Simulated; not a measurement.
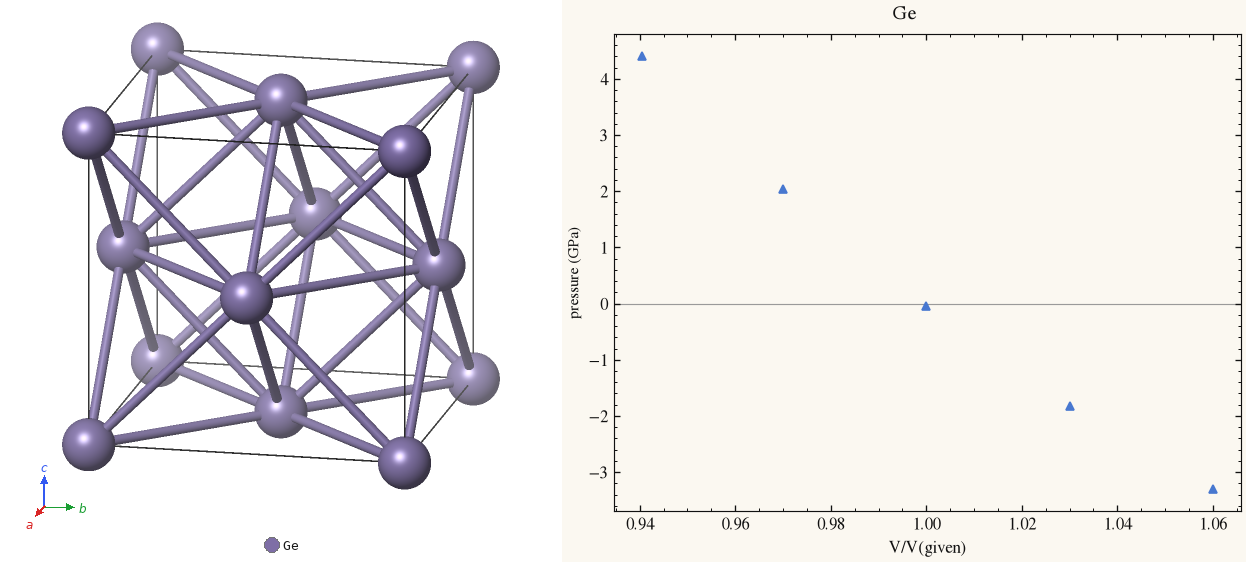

Calculation: periodic Kohn-Sham DFT of a crystal at fixed atoms, scaled to the stated factor times the given cell; pressure positive in compression. Level: PBE.

method frozen-core PAW; relativity scalar; k mesh 16×16×16; occupations Fermi–Dirac; smearing width 0.08 eV; wave cutoff 420 eV; PAW set soft_2.

Cell as given: a = 3.025 Å, b = 3.025 Å, c = 3.025 Å, α = 60.00°, β = 60.00°, γ = 60.00°; 1 atom.

Figure. Pressure against V/V(given) for Ge, space group Fm-3m (No. 225). The conventional cell is drawn beside the plot.

V(given) is 19.58 Å³/atom.

The pressure falls from 4.407 GPa at V/V(given) 0.941 to −3.309 GPa at 1.060, and changes sign near 0.999. The volume at zero pressure from a fit of the pressures is 19.6 Å³/atom. The bulk modulus from that fit is 64.3 GPa.

Time and hardware: 5 timed runs behind this took 5.9 to 22 s of wall time each (median 8.8 s), on one thread (processor not recorded). The program was a development build.
